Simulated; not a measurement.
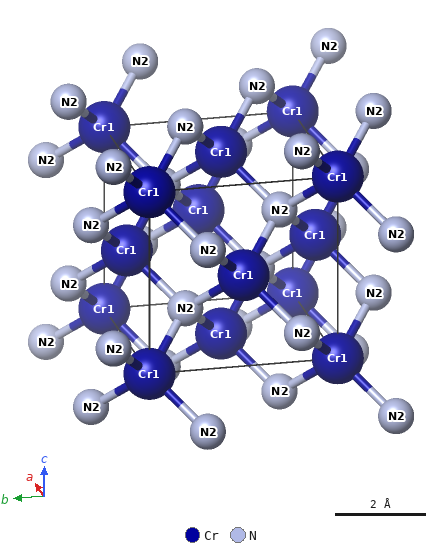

Reference structure: a crystal of CrN (built on the zincblende type). The picture is a ball-and-stick view of the conventional cell (4 times the calculation's cell), seen from a free direction. Lengths and directions refer to the drawn axes.

Level of theory: DFT PBEsol, scalar-relativistic, plane waves, PAW. (plane-wave cutoff 420 eV; k-point mesh 12 × 12 × 12; occupations gaussian; smearing width 0.05 eV; collinear spin)

Now this is done to it. The cell is strained by +0.5 % along [1 1 0], −0.5 % along [1 −1 0], none along the third axis (volume 0.0 %), the atoms keeping their fractional coordinates. No relaxation follows.

Q: Predict the response.

A: Near-neighbour distances before and after: Cr–N 1.877 → 1.871 to 1.883 Å. The space group (tolerance 0.01 Å) goes from F-43m (No. 216) to Imm2 (No. 44). The energy changes by less than 1 meV per atom. The pressure goes from 0.0 to 0.0 GPa. The principal stresses (compression positive) are 1.8 GPa along [1 −1 0], −1.7 GPa along [1 1 0], none along the third axis. The largest forces, 0.12 eV/Å, act on Cr1 and N2; on Cr1 it points along −c. The absolute magnetisation stays at 1.97 μB per cell.

Cost: of two timed runs behind this (PBEsol single point; inputs of 2 atoms), the shorter took 4.5 s of wall time and the longer 15 s, on 4 threads (processor not recorded). Launch command: `dft run input.yaml --threads 4 --pin off --max-ram 4096MiB --backend cpu --events-out ev --progress --plain --runs-dir out`. The program was a development build.
